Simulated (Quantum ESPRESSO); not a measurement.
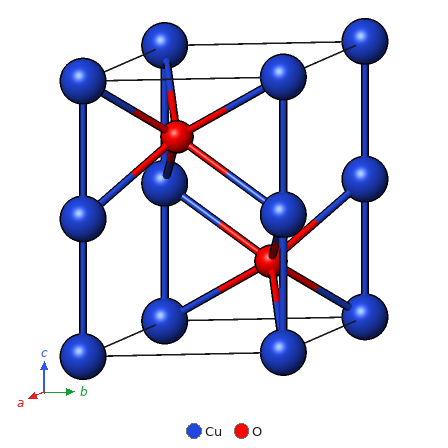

System: CuO, space group P6_3/mmc (No. 194) (cell built by us, not taken from a database). The picture shows the conventional cell.

Input of the run:
```
&CONTROL
  calculation = 'scf'
  prefix = 'pwscf'
  outdir = './tmp'
  pseudo_dir = './pseudo'
  tprnfor = .true.
  tstress = .true.
  disk_io = 'nowf'
/
&SYSTEM
  ibrav = 0
  nat = 4
  ntyp = 2
  ecutwfc = 55
  ecutrho = 440
  nbnd = 25
  occupations = 'smearing'
  smearing = 'fd'
  degauss = 0.00367493
/
&ELECTRONS
  conv_thr = 8d-10
  electron_maxstep = 120
  mixing_beta = 0.5
/
ATOMIC_SPECIES
Cu    63.5460 Cu.paw.z_11.ld1.psl.v1.0.0-low.upf
O     15.9990 O.pbe-n-kjpaw_psl.0.1.UPF
CELL_PARAMETERS angstrom
   3.1795331000    0.0000000000    0.0000000000
  -1.5897665500    2.7535564400    0.0000000000
   0.0000000000    0.0000000000    4.4314907300
ATOMIC_POSITIONS crystal
Cu     0.0000000000    0.0000000000    0.0000000000
Cu     0.0000000000    0.0000000000    0.5000000000
O      0.3333333333    0.6666666667    0.2500000000
O      0.6666666667    0.3333333333    0.7500000000
K_POINTS automatic
10 10 6 0 0 0
```

Run as:
```bash
OMP_NUM_THREADS=1 pw.x -in pw.in > pw.out
```

How it was computed, with Quantum ESPRESSO 7.5: plane-wave DFT, no spin polarisation; energies at scaled volumes of the given cell, shape and fractions fixed, counted from the fit's minimum, third-order Birch-Murnaghan fit. Level: PBE.

k mesh 10×10×6; occupations Fermi–Dirac; smearing width 0.05 eV; potentials SSSP 1.3 efficiency PBE; wave cutoff 748.3 eV; density cutoff 5987 eV.

Predict the energy and pressure against volume. The volume takes the values 9.12, 9.31, 9.51, 9.70, 9.89, 10.09, 10.28 Å³/atom.

A third-order Birch–Murnaghan fit gives V0 = 10.05 Å³/atom, B0 = 164 GPa and B′ = 4.8. The energy is 53.72 meV/atom at volume 9.12 Å³/atom and 2.59 meV/atom at 10.28 Å³/atom; the lowest computed point is at volume 10.09 Å³/atom (0.07 meV/atom), and no other minimum shows. The pressure falls from 19.74 GPa at volume 9.12 Å³/atom to −3.97 GPa at 10.28 Å³/atom, and changes sign near 10.03 Å³/atom.

| volume (Å³/atom) | energy (meV/atom) | pressure (GPa) |
| --- | --- | --- |
| 9.12 | 53.72 | 19.74 |
| 9.31 | 32.39 | 14.61 |
| 9.51 | 16.94 | 10.02 |
| 9.70 | 6.77 | 5.91 |
| 9.89 | 1.31 | 2.24 |
| 10.09 | 0.07 | −1.04 |
| 10.28 | 2.59 | −3.97 |

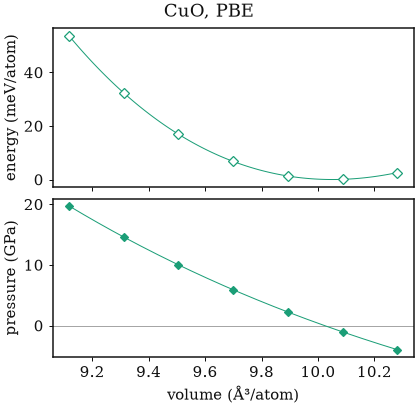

Keep in mind: the atomic fractions, and in a volume scan the shape, are frozen while scaling, which makes layered, chain and framework solids too stiff.

Cost: the PBE equation of state behind this (4 atoms in its input) took 6 min on one thread of Intel Xeon at 2.7 GHz. The host was shared with other jobs.
